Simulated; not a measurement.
# MgTe: band-structure calculation (part 2 of 2)

MgTe (P6₃mc, 4 atoms in the cell); DFT, HSE06, plane waves, PAW, no spin polarisation; cutoff 420 eV, 6×6×2 k-mesh, fixed occupations. The structure was built on a prototype by a generator. The geometry comes from this level: r2SCAN (a point of a series of strains). It belongs to a series of runs on one base structure; here: hydrostatic strain +2.0%.

Geometry of the input (Å; fractional positions):
```
4.6692  0.0000  0.0000
-2.3346  4.0436  0.0000
0.0000  0.0000  7.6042
Mg 0.3333  0.6667  -0.0006
Mg 0.6667  0.3333  0.4994
Te 0.3333  0.6667  0.3756
Te 0.6667  0.3333  0.8756
```

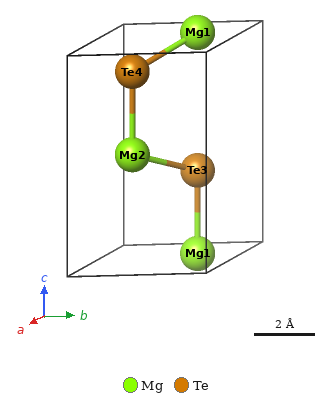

Figure 1. The input geometry (ball-and-stick view of the cell of the calculation, seen slightly off an axis; atoms are numbered from 1 in the order of the input).

## Output, continued
```
  k-point 0: bands = ["-77.0896", "-77.0896", "-41.9807", "-41.9804", "-41.9798", "-41.9798", "-41.9798", "-41.9798", "-34.0607", "-34.0607", "-34.0604", "-34.0604", "-34.0604", "-34.0604", "-34.0531", "-34.0531", "-34.0529", "-34.0529", "-7.7227", "-7.1238", "-0.0460", "2.7408", "2.7408", "3.2251", "3.2263", "3.2263", "6.2576", "6.8970", "9.3337", "9.3337", "9.6936"]
  k-point 1: bands = ["-77.0896", "-77.0896", "-41.9806", "-41.9806", "-41.9798", "-41.9798", "-41.9798", "-41.9798", "-34.0607", "-34.0607", "-34.0604", "-34.0604", "-34.0604", "-34.0604", "-34.0530", "-34.0530", "-34.0530", "-34.0530", "-7.4470", "-7.4470", "1.2381", "1.2381", "2.9710", "2.9710", "2.9710", "2.9710", "7.3364", "7.3364", "9.5992", "9.5992", "9.5992"]
  k-point 2: bands = ["-77.0896", "-77.0896", "-41.9807", "-41.9804", "-41.9799", "-41.9799", "-41.9798", "-41.9798", "-34.0607", "-34.0606", "-34.0605", "-34.0604", "-34.0604", "-34.0604", "-34.0531", "-34.0531", "-34.0529", "-34.0529", "-7.6060", "-7.0613", "0.1266", "1.9234", "2.3149", "2.5180", "3.0988", "3.1213", "7.1532", "7.6322", "9.0141", "9.6403", "9.6933"]
  k-point 13: bands = ["-77.0896", "-77.0896", "-41.9806", "-41.9806", "-41.9800", "-41.9800", "-41.9800", "-41.9800", "-34.0607", "-34.0607", "-34.0603", "-34.0603", "-34.0603", "-34.0603", "-34.0529", "-34.0529", "-34.0529", "-34.0529", "-6.9792", "-6.9792", "0.2392", "0.2392", "1.3449", "1.3449", "2.6016", "2.6016", "7.8631", "7.8631", "9.1584", "9.1584", "10.5371"]
```

## File rho_z.tsv
```
# z_ang	rho[e/angstrom^3]
# format = dft-planar-average/11
# lattice	4.669188328	-0.000000000	0.000000000
# lattice	-2.334594164	4.043635707	0.000000000
# lattice	0.000000000	0.000000000	7.604191140
# sites	4
# site	12	0.000000000	2.695757138	-0.004623717
# site	12	2.334594164	1.347878569	3.797471853
# site	52	0.000000000	2.695757138	2.856195394
# site	52	2.334594164	1.347878569	6.658290964
0.000000	8.104061e-1
0.140818	6.780206e-1
0.281637	4.338267e-1
0.422455	2.168777e-1
0.563273	9.879759e-2
0.704092	5.668564e-2
0.844910	4.428453e-2
0.985728	4.073689e-2
1.126547	4.167432e-2
1.267365	4.601715e-2
1.408184	5.357915e-2
1.549002	6.488342e-2
1.689820	8.046808e-2
1.830639	1.013436e-1
1.971457	1.281612e-1
2.112275	1.692969e-1
2.253094	2.500011e-1
2.393912	3.888721e-1
2.534730	5.677012e-1
2.675549	7.334721e-1
2.816367	8.254091e-1
2.957185	8.089842e-1
3.098004	6.983046e-1
3.238822	5.646317e-1
3.379641	5.144516e-1
3.520459	6.046134e-1
3.661277	7.576393e-1
3.802096	8.104061e-1
3.942914	6.780206e-1
4.083732	4.338267e-1
4.224551	2.168777e-1
4.365369	9.879759e-2
4.506187	5.668564e-2
4.647006	4.428453e-2
4.787824	4.073689e-2
4.928642	4.167432e-2
5.069461	4.601715e-2
5.210279	5.357915e-2
5.351097	6.488342e-2
5.491916	8.046808e-2
5.632734	1.013436e-1
5.773553	1.281612e-1
5.914371	1.692969e-1
6.055189	2.500011e-1
6.196008	3.888721e-1
6.336826	5.677012e-1
6.477644	7.334721e-1
6.618463	8.254091e-1
6.759281	8.089842e-1
6.900099	6.983046e-1
7.040918	5.646317e-1
7.181736	5.144516e-1
7.322554	6.046134e-1
7.463373	7.576393e-1
```

## File v_z.tsv
```
# z_ang	v_es[eV]	v_tot[eV]
# format = dft-planar-average/11
# xc	hse06
# density_cutoff_ev	1680
# datasets	Mg=:simpson_from_first_knot:soft:fock:shift=0	Te=:simpson_from_first_knot:soft:fock:shift=0
# lattice	4.669188328	-0.000000000	0.000000000
# lattice	-2.334594164	4.043635707	0.000000000
# lattice	0.000000000	0.000000000	7.604191140
# sites	4
# site	12	0.000000000	2.695757138	-0.004623717
# site	12	2.334594164	1.347878569	3.797471853
# site	52	0.000000000	2.695757138	2.856195394
# site	52	2.334594164	1.347878569	6.658290964
0.000000	-9.859858e-1	-8.208436e0
0.140818	2.069243e-1	-6.623709e0
0.281637	1.649616e0	-4.726726e0
0.422455	3.194692e0	-2.681453e0
0.563273	4.613593e0	-7.686851e-1
0.704092	5.712780e0	7.547134e-1
0.844910	6.497525e0	1.751871e0
0.985728	7.085663e0	2.433027e0
1.126547	7.541486e0	2.959140e0
1.267365	7.846987e0	3.195825e0
1.408184	7.986470e0	3.175068e0
1.549002	7.930624e0	2.931741e0
1.689820	7.636036e0	2.410024e0
1.830639	6.967691e0	1.439898e0
1.971457	5.949071e0	5.441113e-2
2.112275	4.994323e0	-1.304544e0
2.253094	4.493948e0	-2.237330e0
2.393912	4.557225e0	-2.592389e0
2.534730	5.014497e0	-2.495257e0
2.675549	5.492075e0	-2.268959e0
2.816367	5.551491e0	-2.368103e0
2.957185	4.925849e0	-3.090332e0
3.098004	3.605447e0	-4.453373e0
3.238822	1.829995e0	-6.228294e0
3.379641	4.419610e-2	-7.931016e0
3.520459	-1.223009e0	-9.010620e0
3.661277	-1.579131e0	-9.119168e0
3.802096	-9.859858e-1	-8.208436e0
3.942914	2.069243e-1	-6.623709e0
4.083732	1.649616e0	-4.726726e0
4.224551	3.194692e0	-2.681453e0
4.365369	4.613593e0	-7.686851e-1
4.506187	5.712780e0	7.547134e-1
4.647006	6.497525e0	1.751871e0
4.787824	7.085663e0	2.433027e0
4.928642	7.541486e0	2.959140e0
5.069461	7.846987e0	3.195825e0
5.210279	7.986470e0	3.175068e0
5.351097	7.930624e0	2.931741e0
5.491916	7.636036e0	2.410024e0
5.632734	6.967691e0	1.439898e0
5.773553	5.949071e0	5.441113e-2
5.914371	4.994323e0	-1.304544e0
6.055189	4.493948e0	-2.237330e0
6.196008	4.557225e0	-2.592389e0
6.336826	5.014497e0	-2.495257e0
6.477644	5.492075e0	-2.268959e0
6.618463	5.551491e0	-2.368103e0
6.759281	4.925849e0	-3.090332e0
6.900099	3.605447e0	-4.453373e0
7.040918	1.829995e0	-6.228294e0
7.181736	4.419610e-2	-7.931016e0
7.322554	-1.223009e0	-9.010620e0
7.463373	-1.579131e0	-9.119168e0
```

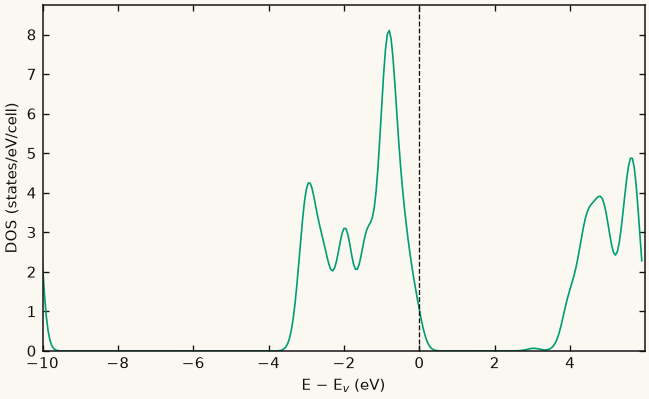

Figure 2. Density of states (the curve is built from the levels of the k mesh with Gaussians 0.4 eV wide, which also blur the band edges), with energies from the valence-band top. There is a gap of 3.03 eV on the k-point mesh. Small ripples come from the finite k-point mesh.

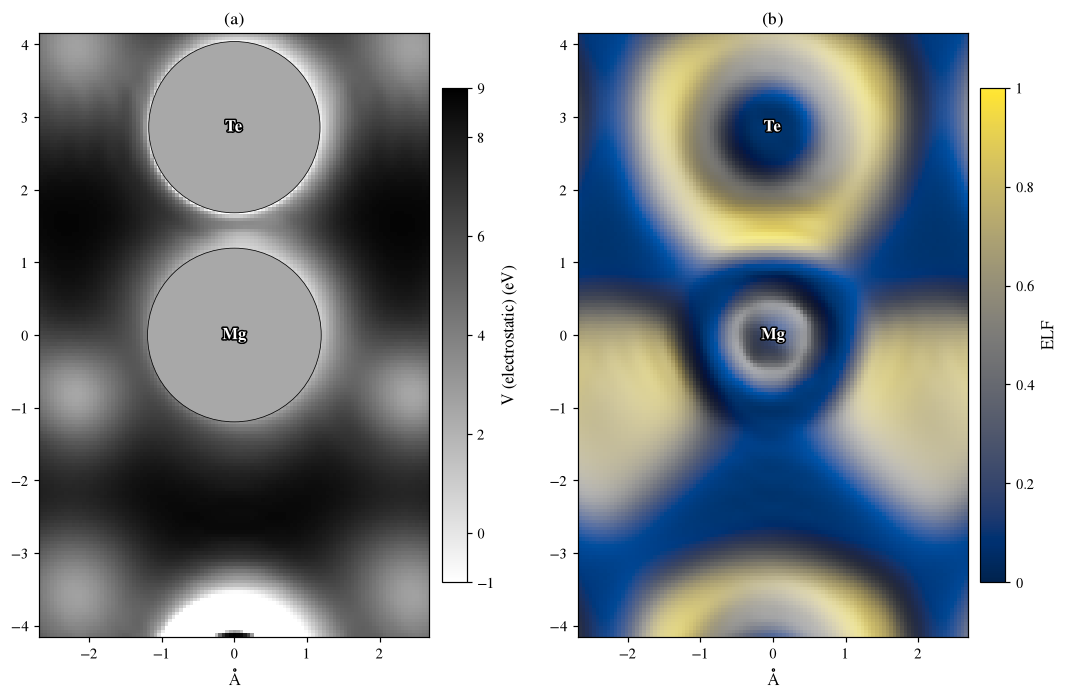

Figure 3. (a) electrostatic potential energy of an electron; (b) electron localisation function on the (010) plane of the conventional cell. Grey discs, where drawn, cover atomic cores. The section cuts through Mg and Te sites. Mg–Te (2.86 Å): the ELF is about 0.90 at the midpoint. Outside the cores the potential energy rises away from the atoms and is highest about 2.6 Å from the nearest atoms; outside the discs it spans about 10 eV, and its zero is arbitrary. In a PAW calculation such maps are meaningful between the atoms, not at the nuclei.

## Results in brief

- outcome: converged
- space group (tolerance 0.01 Å): P6₃mc (186)
- electrons treated: 52
- free energy: −17820.9157 eV
- Fermi energy: 3.226 eV
- gap on the k-point mesh: 3.03 eV
- pressure: −2.00 GPa
- largest force (length of the vector): 0.002 eV/Å
- wall time: 3.1 min (CPU time 10 min)
- peak memory: 2.2 GiB

## Notes

Warnings of the run: the exchange loop's threshold is looser than advised for the stress; the SCF threshold is looser than advised for the printed stress. Spin-orbit coupling is left out, which matters for Te.

Hardware used: 4 threads of Intel Xeon at 2.5 GHz (Skylake/Cascade Lake). The host was shared with other jobs. The program was a development build.
